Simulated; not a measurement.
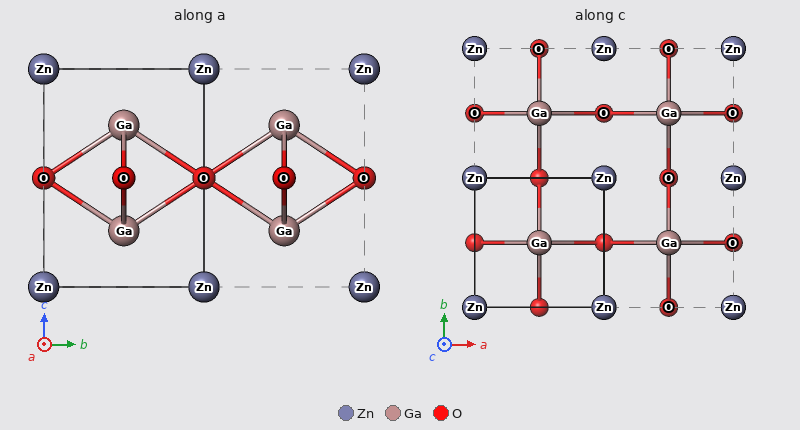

Figure: ball-and-stick view along the a axis and along the c axis. The structure is repeated 2×2×1 times; solid lines mark one conventional unit cell.

ZnGa2O2, space group P4/mmm (No. 123), a = 3.64 Å, b = 3.64 Å, c = 4.95 Å, α = 90.00°, β = 90.00°, γ = 90.00°.

Electronic-structure method: DFT PBE, scalar-relativistic, plane waves, PAW. Parameters: a basis cut at 420 eV, Brillouin-zone sampling on a 10×10×8 mesh, Gaussian smearing of 0.1 eV, no spin polarisation.

**Does it come out as a metal, or with a gap?**

No gap: in this calculation bands cross the Fermi level.

**Under what pressure is the structure?**

The computed pressure is 0.0 GPa, close to zero.

The starting point was a structure type filled with these elements by a generator (whether the compound takes this form wasn't checked). Earlier steps of the study may have refined or changed the cell and positions. It was run through an electronic-structure code as a DFT input.

Time and hardware: the PBE single point behind this (5 atoms in its input) needed 63 s (wall time) on one thread of Intel Xeon at 2.7 GHz, with a peak memory of 0.55 GiB. The host was shared, so the time is rough. The program was a development build.
